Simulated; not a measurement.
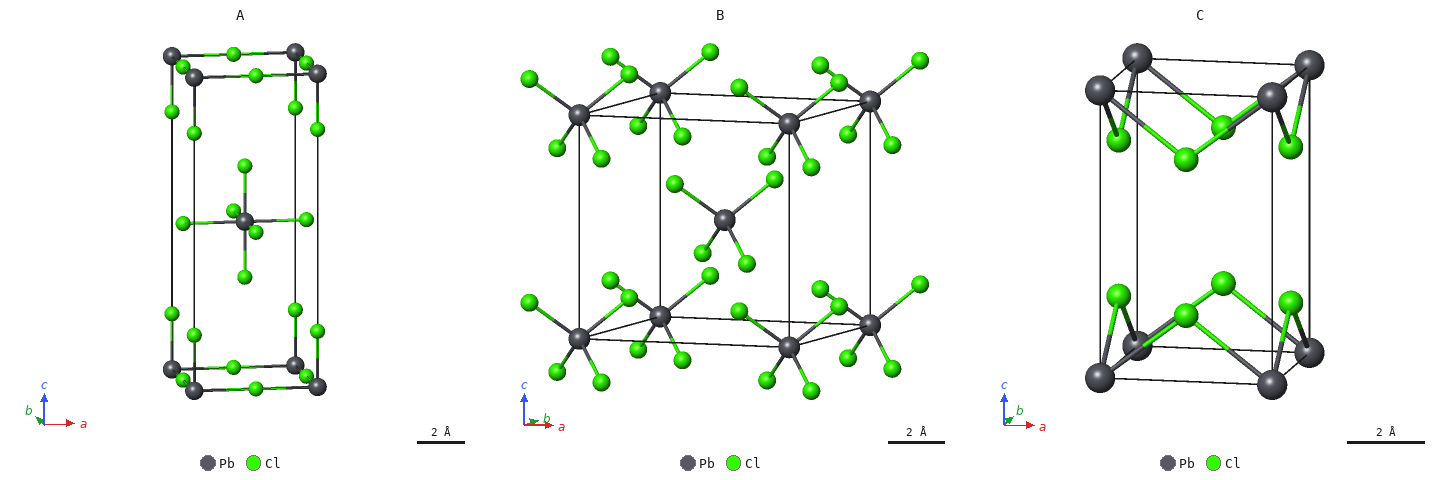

Three structures of PbCl4, each relaxed to rest (conventional cells in solid outline, small ones repeated, each panel with its own scale). Method: DFT PBE, scalar-relativistic, plane waves, PAW, without spin polarisation.

### Name the structure in each panel.

A: 10 atoms a cell on a body-centred tetragonal lattice, I4/mmm; B: 10 atoms a cell on a body-centred cubic lattice, I-43m; C: 5 atoms a cell on a primitive tetragonal lattice, P4/mmm.

### Which of these is lowest in energy, and how far above it do the others lie?

B, then A (+109 meV/atom) and C (+271 meV/atom), energies at zero smearing.

### Collect the results in a table.

| panel | structure | E − E(lowest) (meV/atom) | volume (Å³/atom) | gap (eV) |
| --- | --- | --- | --- | --- |
| B | I-43m | 0 | 53.7 | 2.23 |
| A | I4/mmm | 109 | 39.3 | 0.48 |
| C | P4/mmm | 271 | 32.2 | metal |

Some of these may be structure types tried for this composition rather than known phases, and the most stable form need not be among them. Gaps are taken on the k-mesh, the band path or extra points of each run.

Wall times with 5 atoms in the input: PBE cell relaxation (2 runs), 32 to 35 s each on one thread of Intel Xeon 6975P-C (Granite Rapids); PBE single point, 68 s on one thread of Arm Neoverse V1. The times give a sense of scale, and aren't a controlled comparison. The hosts were shared, and the program was a development build.
